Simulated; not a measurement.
One cell, run at 4 values of the k-point mesh.
LiH (F-43m, 2 atoms in the cell); DFT, PBE, all-electron LAPW, scalar-relativistic; cutoff 248.39 eV, Fermi–Dirac smearing of 0.05 eV.
ΔE is the free energy less its value at the densest setting, 18×18×18.
Dashed lines or grey bands mark the tolerance: 1 meV/atom and 0.1 GPa.
Values: 4×4×4, 6×6×6, 10×10×10 and 18×18×18.

> How do the results converge (to 1 meV/atom and 0.1 GPa)?

The free energy is within 1 meV/atom of the densest setting's value from 6×6×6 on. It is off by −1.8 meV/atom at 4×4×4. The pressure is within 0.1 GPa of the densest setting's value at every setting shown, 4×4×4 included. The largest deviation is 0.07 GPa.

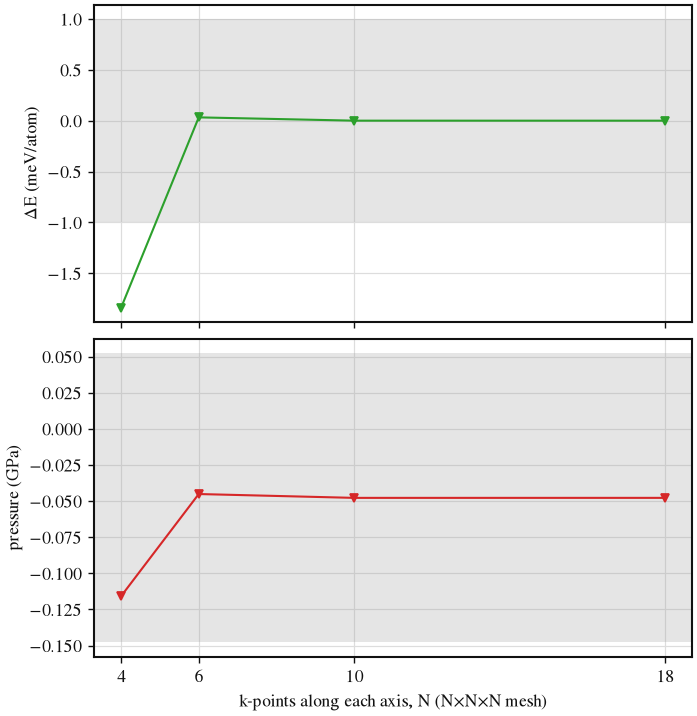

Time and hardware: 4 timed runs behind this (inputs of 2 atoms) needed 0.84 to 10 s of wall time each, on one thread (processor not recorded). The program was a development build.
